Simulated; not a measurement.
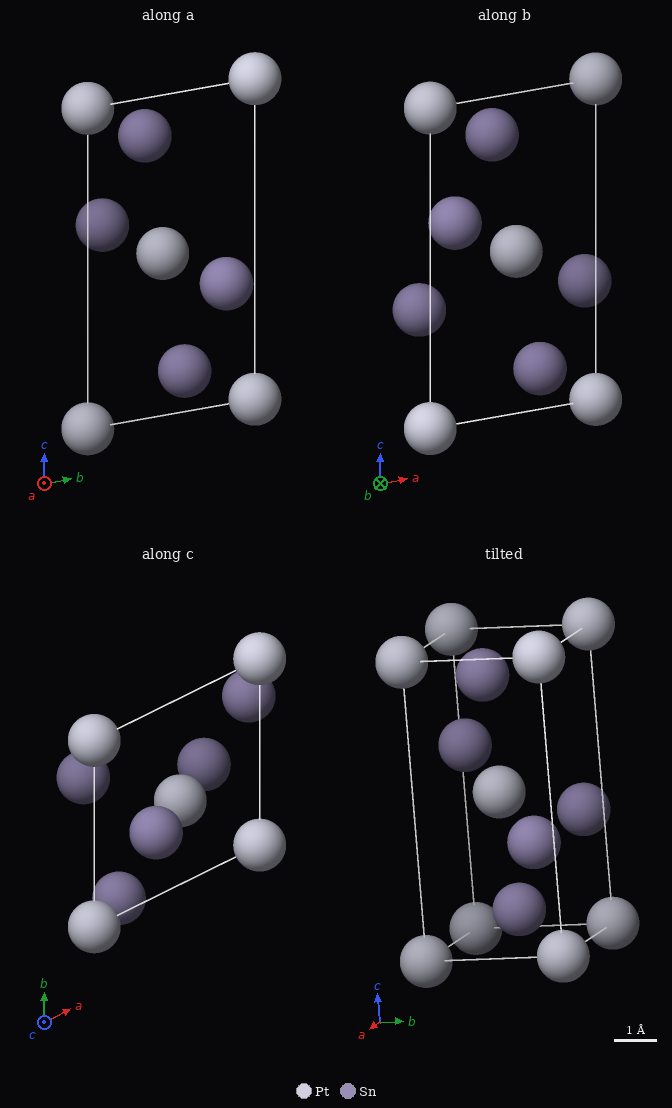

The image is a spheres-only drawing of a crystal, viewed along the a axis, along the b axis, along the c axis and slightly off an axis. The frame is the unit cell; atoms at its boundary are shown with their periodic copies.

Lattice parameters: a = 4.6816 Å, b = 4.7305 Å, c = 8.1314 Å, α = 73.468°, β = 73.497°, γ = 60.807°.

### Give the structure in the form of a CIF in P1 with every atom of the cell, with free fractional coordinates to two decimals.

```cif
data_structure
_symmetry_space_group_name_H-M 'P 1'
_symmetry_Int_Tables_number 1
_cell_length_a 4.6816
_cell_length_b 4.7305
_cell_length_c 8.1314
_cell_angle_alpha 73.468
_cell_angle_beta 73.497
_cell_angle_gamma 60.807
_cell_volume 148.42
loop_
_atom_site_label
_atom_site_type_symbol
_atom_site_fract_x
_atom_site_fract_y
_atom_site_fract_z
_atom_site_occupancy
Pt1 Pt 0.00 0.00 0.00 1
Pt2 Pt 0.52 0.45 0.51 1
Sn1 Sn 0.66 0.58 0.13 1
Sn2 Sn 0.15 0.09 0.63 1
Sn3 Sn 0.93 0.83 0.38 1
Sn4 Sn 0.37 0.34 0.88 1
```

Note that this is a generated cell, made by putting these elements into a known structure type (the compound may or may not exist in this form), with the atoms shaken, and that it hasn't been relaxed. It went into a calculation with the program.

At this level of theory the cell isn't at rest (stretched, at -7 GPa), so its distances can differ from those at equilibrium, the more so the softer the solid.

Time and hardware: the run behind this (6 atoms in its input) needed 1.8 min (wall time) on one thread (processor not recorded). The program was a development build.
